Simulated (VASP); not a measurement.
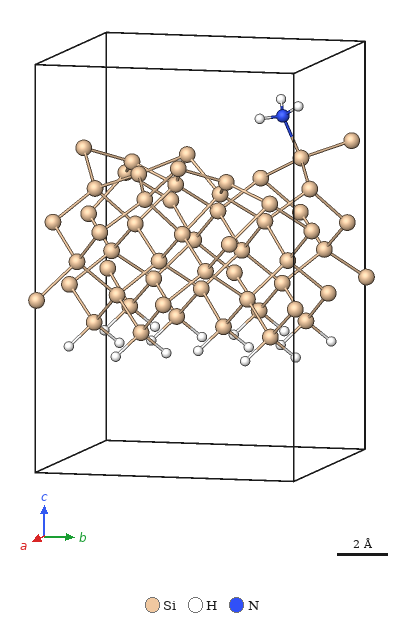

Fig. 1: The input geometry (ball-and-stick view of the cell of the calculation, with the vacuum cut short, seen slightly off an axis).

Single-point calculation of Si₄₈H₁₉N (part 1 of 3)

- system: Si₄₈H₁₉N (slab, 68 atoms in the cell)
- method: Kohn-Sham DFT of a periodic cell, RPBE, VASP PAW PBE potentials, recommended, no spin polarisation (VASP 6.6.1)

## OSZICAR
```
N       E                     dE             d eps       ncg     rms          rms(c)
DAV:   1     0.114552261456E+04    0.11455E+04   -0.72125E+04   288   0.954E+02
DAV:   2    -0.188364893129E+03   -0.13339E+04   -0.12835E+04   352   0.202E+02
DAV:   3    -0.315481772848E+03   -0.12712E+03   -0.12545E+03   360   0.625E+01
DAV:   4    -0.321345622840E+03   -0.58638E+01   -0.58359E+01   408   0.154E+01
DAV:   5    -0.321597189818E+03   -0.25157E+00   -0.25142E+00   384   0.295E+00    0.325E+01
DAV:   6    -0.312539083203E+03    0.90581E+01   -0.10566E+01   344   0.686E+00    0.196E+01
DAV:   7    -0.309513542696E+03    0.30255E+01   -0.13680E+01   360   0.782E+00    0.326E+00
DAV:   8    -0.309447364789E+03    0.66178E-01   -0.26873E+00   328   0.396E+00    0.192E+00
DAV:   9    -0.309438035226E+03    0.93296E-02   -0.42090E-01   376   0.136E+00    0.122E+00
DAV:  10    -0.309422284569E+03    0.15751E-01   -0.10385E-01   368   0.683E-01    0.587E-01
DAV:  11    -0.309389693099E+03    0.32591E-01   -0.47161E-02   352   0.606E-01    0.230E-01
DAV:  12    -0.309386674750E+03    0.30183E-02   -0.21700E-02   360   0.336E-01    0.200E-01
DAV:  13    -0.309384877936E+03    0.17968E-02   -0.69049E-03   384   0.179E-01    0.175E-01
DAV:  14    -0.309383126396E+03    0.17515E-02   -0.44605E-03   336   0.141E-01    0.697E-02
DAV:  15    -0.309385109896E+03   -0.19835E-02   -0.13811E-03   352   0.793E-02    0.518E-02
DAV:  16    -0.309386752230E+03   -0.16423E-02   -0.46144E-04   336   0.514E-02    0.314E-02
DAV:  17    -0.309387820767E+03   -0.10685E-02   -0.32580E-04   344   0.357E-02    0.172E-02
DAV:  18    -0.309388293536E+03   -0.47277E-03   -0.79469E-05   344   0.191E-02    0.124E-02
DAV:  19    -0.309388592571E+03   -0.29903E-03   -0.36692E-05   352   0.114E-02    0.818E-03
DAV:  20    -0.309388795142E+03   -0.20257E-03   -0.42622E-05   336   0.107E-02    0.836E-03
DAV:  21    -0.309389058576E+03   -0.26343E-03   -0.18313E-05   328   0.721E-03    0.434E-03
DAV:  22    -0.309389323847E+03   -0.26527E-03   -0.22959E-05   328   0.611E-03    0.250E-03
DAV:  23    -0.309389388965E+03   -0.65119E-04   -0.37238E-06   352   0.273E-03    0.181E-03
DAV:  24    -0.309389479296E+03   -0.90331E-04   -0.68456E-06   336   0.285E-03    0.115E-03
DAV:  25    -0.309389487976E+03   -0.86796E-05   -0.46876E-07   336   0.946E-04    0.830E-04
DAV:  26    -0.309389493136E+03   -0.51601E-05   -0.15963E-07   248   0.647E-04    0.424E-04
DAV:  27    -0.309389496563E+03   -0.34270E-05   -0.13743E-07   240   0.544E-04    0.221E-04
DAV:  28    -0.309389497415E+03   -0.85191E-06   -0.26342E-08   232   0.268E-04    0.204E-04
DAV:  29    -0.309389497810E+03   -0.39520E-06   -0.79197E-09   216   0.177E-04    0.108E-04
DAV:  30    -0.309389498024E+03   -0.21445E-06   -0.84162E-09   216   0.147E-04    0.649E-05
DAV:  31    -0.309389498082E+03   -0.57375E-07   -0.12065E-09   208   0.748E-05
   1 F= -.30938950E+03 E0= -.30938950E+03  d E =-.752213E-11
```

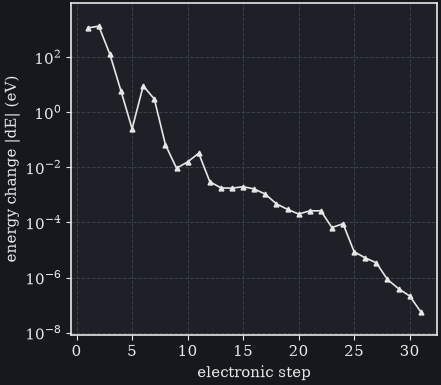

Fig. 2: Convergence of the self-consistent field: energy change |dE| against the electronic step. It takes 31 electronic steps. The density is held fixed in the first few steps, and dE rises again when its update begins.

## Parts of OUTCAR
```
SYSTEM = Si48H19N
   EDIFF = 1E-7
   ENCUT = 400
   GGA = RP
   ISIF = 2
   ISMEAR = 0
   ISYM = 0
   LASPH = .True.
   LREAL = Auto
   NELM = 60
   PREC = Accurate

 ion  position               nearest neighbor table
   1  0.685  0.314  0.410-  15 2.34   9 2.34   8 2.35  20 3.14  24 3.14
   2  0.814  0.688  0.408-  10 2.32   5 2.34  16 2.34  18 3.10  24 3.13
   3  0.040  0.959  0.442-  10 2.39  11 2.39   6 2.43
   4  0.312  0.185  0.409-  11 2.32  12 2.35   7 2.35  19 3.10  20 3.13
   5  0.960  0.543  0.438-   2 2.34   9 2.38  13 2.39
   6  0.194  0.806  0.418-  68 1.97  13 2.35  14 2.35   3 2.43
   7  0.456  0.038  0.439-   4 2.35  15 2.38  14 2.39
   8  0.539  0.461  0.438-   1 2.35  12 2.38  16 2.38
   9  0.875  0.390  0.377-   1 2.34  24 2.38  17 2.38   5 2.38
  10  0.890  0.877  0.378-   2 2.32  23 2.38   3 2.39  18 2.39
  11  0.123  0.110  0.378-   4 2.32  17 2.38   3 2.39  19 2.39
  12  0.388  0.375  0.376-   4 2.35  20 2.37  21 2.37   8 2.38
  13  0.111  0.628  0.376-  18 2.34   6 2.35  21 2.37   5 2.39
  14  0.372  0.889  0.375-  19 2.33   6 2.35  22 2.37   7 2.39
  15  0.610  0.124  0.378-   1 2.34  23 2.38  20 2.38   7 2.38
  16  0.625  0.612  0.376-   2 2.34  24 2.37  22 2.37   8 2.38
  17  0.999  0.250  0.325-  25 2.38   9 2.38  11 2.38  29 2.38
  18  1.000  0.750  0.312-  26 2.32  27 2.32  13 2.34  10 2.39   2 3.10
  19  0.249  0.000  0.312-  28 2.32  27 2.32  14 2.33  11 2.39   4 3.10
  20  0.500  0.250  0.312-  32 2.32  28 2.33  12 2.37  15 2.38   4 3.13   1 3.14
  21  0.249  0.500  0.324-  13 2.37  12 2.37  29 2.38  30 2.38
  22  0.499  0.751  0.324-  14 2.37  16 2.37  30 2.38  31 2.38
  23  0.750  0.000  0.325-  25 2.38  15 2.38  10 2.38  31 2.38
  24  0.750  0.500  0.312-  32 2.32  26 2.33  16 2.37   9 2.38   2 3.13   1 3.14
  25  0.873  0.127  0.265-  33 2.37  17 2.38  23 2.38  35 2.38
  26  0.876  0.625  0.256-  18 2.32  24 2.33  37 2.33  34 2.33
  27  0.123  0.877  0.256-  19 2.32  18 2.32  35 2.32  38 2.33
  28  0.375  0.124  0.256-  19 2.32  20 2.33  39 2.33  36 2.33
  29  0.126  0.373  0.265-  36 2.38  21 2.38  17 2.38  37 2.38
  30  0.373  0.627  0.264-  38 2.37  22 2.38  21 2.38  40 2.38
  31  0.627  0.874  0.265-  34 2.38  22 2.38  23 2.38  39 2.38
  32  0.624  0.376  0.256-  24 2.32  20 2.32  33 2.33  40 2.33
  33  0.752  0.248  0.202-  32 2.33  47 2.33  41 2.33  25 2.37
  34  0.749  0.752  0.202-  26 2.33  42 2.34  48 2.34  31 2.38
  35  0.996  0.004  0.203-  27 2.32  42 2.34  43 2.34  25 2.38
  36  0.248  0.252  0.202-  28 2.33  43 2.34  44 2.34  29 2.38
  37  0.004  0.496  0.203-  26 2.33  45 2.34  41 2.34  29 2.38
  38  0.251  0.749  0.202-  27 2.33  45 2.34  46 2.34  30 2.37
  39  0.504  0.996  0.203-  28 2.33  46 2.34  47 2.34  31 2.38
  40  0.496  0.504  0.203-  32 2.33  44 2.34  48 2.34  30 2.38
  41  0.875  0.375  0.146-  49 1.49  50 1.49  33 2.33  37 2.34
  42  0.875  0.875  0.146-  51 1.49  52 1.49  34 2.34  35 2.34
  43  0.125  0.125  0.146-  53 1.49  54 1.49  36 2.34  35 2.34
  44  0.375  0.375  0.146-  55 1.49  56 1.49  36 2.34  40 2.34
  45  0.125  0.625  0.146-  57 1.49  58 1.49  38 2.34  37 2.34
  46  0.375  0.875  0.146-  59 1.49  60 1.49  38 2.34  39 2.34
  47  0.625  0.125  0.146-  61 1.49  62 1.49  33 2.33  39 2.34
  48  0.625  0.625  0.146-  63 1.49  64 1.49  34 2.34  40 2.34
  49  0.952  0.298  0.107-  41 1.49
  50  0.798  0.452  0.107-  41 1.49
  51  0.952  0.798  0.107-  42 1.49
  52  0.798  0.952  0.107-  42 1.49
  53  0.202  0.048  0.107-  43 1.49
  54  0.048  0.202  0.107-  43 1.49
  55  0.452  0.298  0.107-  44 1.49
  56  0.298  0.452  0.107-  44 1.49
  57  0.202  0.548  0.107-  45 1.49
  58  0.048  0.702  0.107-  45 1.49
  59  0.452  0.798  0.107-  46 1.49
  60  0.298  0.952  0.107-  46 1.49
  61  0.702  0.048  0.107-  47 1.49
  62  0.548  0.202  0.107-  47 1.49
  63  0.702  0.548  0.107-  48 1.49
  64  0.548  0.702  0.107-  48 1.49
  65  0.312  0.679  0.491-  68 1.03
  66  0.178  0.724  0.518-  68 1.03
  67  0.295  0.824  0.514-  68 1.03
  68  0.252  0.752  0.494-  66 1.03  67 1.03  65 1.03   6 1.97

IMPORTANT INFORMATION: All symmetrisations will be switched off!
NOSYMM: (Re-)initialisation of all symmetry stuff for point group C_1.

----------------------------------------------------------------------------------------

                                     Primitive cell

  volume of cell :    2764.0655

  direct lattice vectors                    reciprocal lattice vectors
     7.680593857  7.680593857  0.000000000     0.065099133  0.065099133  0.000000000
    -7.680593857  7.680593857  0.000000000    -0.065099133  0.065099133  0.000000000
     0.000000000  0.000000000 23.427650000     0.000000000  0.000000000  0.042684606

  length of vectors
    10.862000000 10.862000000 23.427650000     0.092064077  0.092064077  0.042684606

  position of ions in fractional coordinates (direct lattice)
     0.685179489  0.314040072  0.410055373
     0.814385067  0.687979343  0.408466328
     0.040472595  0.959489276  0.441927189
     0.311746169  0.185242309  0.408528501
     0.960430100  0.542632819  0.438325052
     0.193934169  0.805804352  0.417950515
     0.456492990  0.038357891  0.438528105
     0.538757288  0.460958963  0.438063224
     0.874723695  0.389662778  0.377457239
     0.890347891  0.876782812  0.378092295
     0.122972007  0.109607528  0.378022524
     0.388113828  0.374757512  0.376175631
     0.111049379  0.627763588  0.375593477
     0.371561838  0.888604737  0.375184122
     0.609732429  0.124290698  0.377782343
     0.624850362  0.611681946  0.376142115
     0.999411648  0.249742655  0.324984407
     0.999858014  0.750317902  0.311882898
     0.249484402  0.000387463  0.311679364
     0.500030962  0.249649321  0.311759734
     0.249167903  0.500363937  0.324169456
     0.499413869  0.750591445  0.324069134
     0.750033278  0.000283673  0.325079297
     0.749989808  0.500014058  0.311663068
     0.872700188  0.127013261  0.264909249
     0.876361835  0.624637001  0.256150893
     0.123067620  0.876837176  0.255925179
     0.375404968  0.123704492  0.256048133
     0.125927788  0.372767314  0.264749990
     0.373094844  0.626672334  0.264392316
     0.627141521  0.873880295  0.264743627
     0.624130724  0.375682216  0.255990304
     0.751506084  0.248444251  0.202124550
     0.748512591  0.751590789  0.202297731
     0.995541664  0.004371584  0.202590845
     0.248376794  0.251575225  0.202279434
     0.003624968  0.496438609  0.202778048
     0.250994621  0.748991324  0.202295340
     0.503594873  0.996306270  0.202764109
     0.496278965  0.503626823  0.202709502
     0.875000000  0.375000000  0.145507552
     0.875000000  0.875000000  0.145507552
     0.125000000  0.125000000  0.145507552
     0.375000000  0.375000000  0.145507552
     0.125000000  0.625000000  0.145507552
     0.375000000  0.875000000  0.145507552
     0.625000000  0.125000000  0.145507552
     0.625000000  0.625000000  0.145507552
     0.951628189  0.298371811  0.106711514
     0.798371811  0.451628189  0.106711514
     0.951628189  0.798371811  0.106711514
     0.798371811  0.951628189  0.106711514
     0.201628189  0.048371811  0.106711514
     0.048371811  0.201628189  0.106711514
     0.451628189  0.298371811  0.106711514
     0.298371811  0.451628189  0.106711514
     0.201628189  0.548371811  0.106711514
     0.048371811  0.701628189  0.106711514
     0.451628189  0.798371811  0.106711514
     0.298371811  0.951628189  0.106711514
     0.701628189  0.048371811  0.106711514
     0.548371811  0.201628189  0.106711514
     0.701628189  0.548371811  0.106711514
     0.548371811  0.701628189  0.106711514
     0.312498881  0.679198309  0.490895498
     0.177960544  0.724497520  0.518280722
     0.295404615  0.823670035  0.513851183
     0.251555324  0.751676372  0.493669371

  ion indices of the primitive-cell ions
   primitive index   ion index
                 1           1
                 2           2
                 3           3
                 4           4
                 5           5
                 6           6
                 7           7
                 8           8
                 9           9
                10          10
                11          11
                12          12
                13          13
                14          14
                15          15
                16          16
                17          17
                18          18
                19          19
                20          20
                21          21
                22          22
                23          23
                24          24
                25          25
                26          26
                27          27
                28          28
                29          29
                30          30
                31          31
                32          32
                33          33
                34          34
                35          35
                36          36
                37          37
                38          38
                39          39
                40          40
                41          41
                42          42
                43          43
                44          44
                45          45
                46          46
                47          47
                48          48
                49          49
                50          50
                51          51
                52          52
                53          53
                54          54
                55          55
                56          56
                57          57
                58          58
                59          59
                60          60
                61          61
                62          62
                63          63
                64          64
                65          65
                66          66
                67          67
                68          68

----------------------------------------------------------------------------------------

 KPOINTS: k-points

Automatic generation of k-mesh.
 Grid dimensions read from file:
 generate k-points for:    1    1    1

 Generating k-lattice:

  Cartesian coordinates                     Fractional coordinates (reciprocal lattice)
     0.065099133  0.065099133  0.000000000     1.000000000  0.000000000  0.000000000
    -0.065099133  0.065099133  0.000000000     0.000000000  1.000000000  0.000000000
     0.000000000  0.000000000  0.042684606     0.000000000  0.000000000  1.000000000

  Length of vectors
     0.092064077  0.092064077  0.042684606

  Shift w.r.t. Gamma in fractional coordinates (k-lattice)
     0.000000000  0.000000000  0.000000000

 Subroutine IBZKPT returns following result:
 ===========================================

 Found      1 irreducible k-points:

 Following reciprocal coordinates:
            Coordinates               Weight
  0.000000  0.000000  0.000000      1.000000
```

The RPBE single point behind this (68 atoms in its input) took 2.4 min (wall time) on 8 MPI ranks of Intel Xeon Platinum 8488C (Sapphire Rapids). The command was `mpirun -np 8 vasp_gam > vasp.out`. The host was shared with other jobs, which can slow a run.
